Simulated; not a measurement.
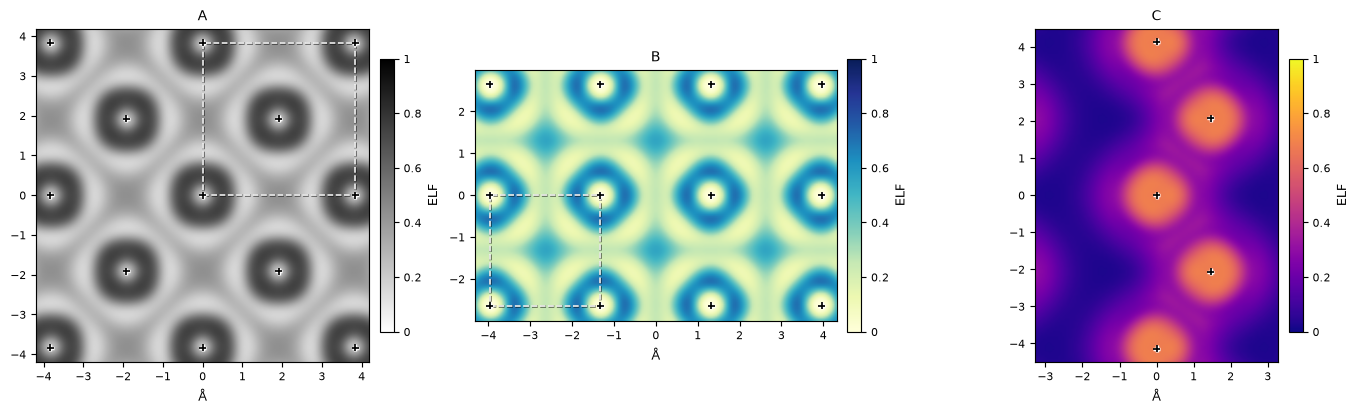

The electron localisation function of 3 systems, each on a plane through atoms (crosses mark nuclei in the plane).

Computed with an electronic-structure code, DFT, PBE, plane waves (420 eV) with PAW, scalar-relativistic.

System 1: Mo, the (100) plane of the conventional cell. Space group Fm-3m; set up as Mo, fcc; a generated structure, not necessarily the stable one; changed on purpose from its base cell (volume × 0.88); computed pressure about 40 GPa in this cell; computed without spin polarisation.

```
Mo
1.0
     3.83605    0.00000    0.00000
     0.00000    3.83605    0.00000
     0.00000    0.00000    3.83605
Mo
4
Direct
  0.00000 0.00000 0.00000
  0.50000 0.50000 0.00000
  0.50000 0.00000 0.50000
  0.00000 0.50000 0.50000
```

System 2: Ti, the (100) plane of the conventional cell. Space group Pm-3m; set up as Ti, simple cubic; a generated structure, not necessarily the stable one; a base cell at its own volume; computed without spin polarisation.

```
Ti
1.0
     2.64499    0.00000    0.00000
     0.00000    2.64499    0.00000
     0.00000    0.00000    2.64499
Ti
1
Cartesian
  0.0000 0.0000 0.0000
```

System 3: Pt, the (110) plane of the conventional cell. Space group Fd-3m; set up as Pt, diamond; a generated structure, not necessarily the stable one; changed on purpose from its base cell (volume × 1.04); computed pressure about −4 GPa in this cell.

Question: Which map belongs to which system?

Answer: Panel A is system 1, Mo: the plane holds Mo. Mo–Mo (2.71 Å): the ELF is about 0.30 at the midpoint; no shared electron pair shows on this line. Panel B is system 2, Ti: the plane holds Ti. Ti–Ti (2.64 Å): the ELF is about 0.25 at the midpoint (no localised pair shows between them). Panel C is system 3, Pt: the plane holds Pt. Pt–Pt (2.54 Å): the ELF is about 0.35 at the midpoint.

Run times: 3 timed runs behind this (PBE equation of state) took 2.3 to 5 s of wall time each, on one thread of Intel Xeon Platinum 8259CL (Skylake/Cascade Lake). Launch command: `dft run input.yaml --threads 1 --pin off --max-ram 3584MiB --backend cpu --events-out ev --progress --plain --runs-dir out`. The hosts were shared with other jobs. The program was a development build.
